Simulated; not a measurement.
System: Ga₂AsP, space group P3m1 (No. 156), 4 atoms in the cell, hydrostatic strain +3.6%.

```cif
data_structure
_symmetry_space_group_name_H-M 'P 1'
_symmetry_Int_Tables_number 1
_cell_length_a 4.0591
_cell_length_b 4.0591
_cell_length_c 6.6907
_cell_angle_alpha 90.000
_cell_angle_beta 90.000
_cell_angle_gamma 120.000
_cell_volume 95.47
loop_
_atom_site_label
_atom_site_type_symbol
_atom_site_fract_x
_atom_site_fract_y
_atom_site_fract_z
_atom_site_occupancy
P1 P 0.66667 0.33333 0.99927 1
As1 As 0.33333 0.66667 0.49996 1
Ga1 Ga 0.66667 0.33333 0.63235 1
Ga2 Ga 0.33333 0.66667 0.11841 1
```

DFT, r2SCAN, plane waves, PAW, no spin polarisation, 12×12×4 k mesh, 500 eV cutoff.

Predict the main features of the density of states.

There is a gap; over the k points computed it is 0.70 eV (direct among those points). The upper group of valence states starts about 6.7 eV under the valence-band top (which lies at −0.3 eV on this axis), with a gap beneath it; it holds about 12 electrons a cell. Within the window shown, the tallest peak of the filled states lies 1.9 eV under the valence-band top, at about 4 states per eV and cell.

The cell is at −7 GPa in this functional.

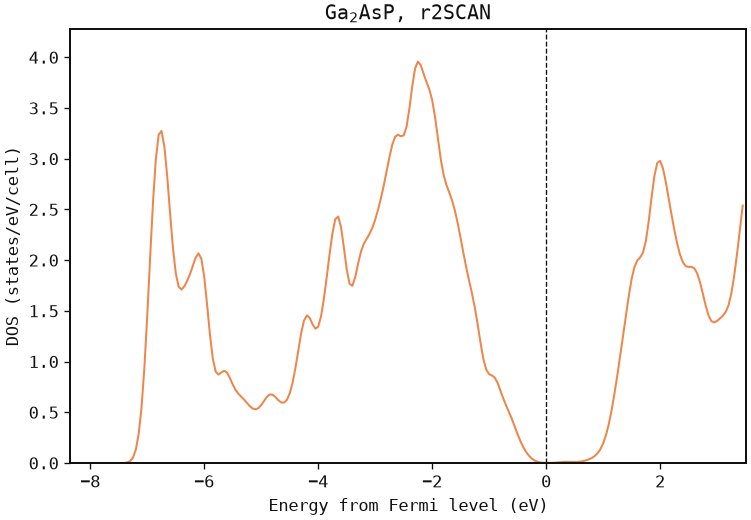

Density of states. Energies are counted from the Fermi level, put mid-gap where there is a gap. The curve is built from the levels of the k mesh with Gaussians 0.3 eV wide, which also blur the band edges.

The r2SCAN single point behind this (4 atoms in its input) took 25 s (wall time) on 4 threads of Arm Neoverse N1. Command: `dft run input.yaml --threads 4 --pin off --max-ram 3686MiB --backend cpu --events-out ev --progress --plain --runs-dir out`. The host was shared with other jobs. The program was a development build.
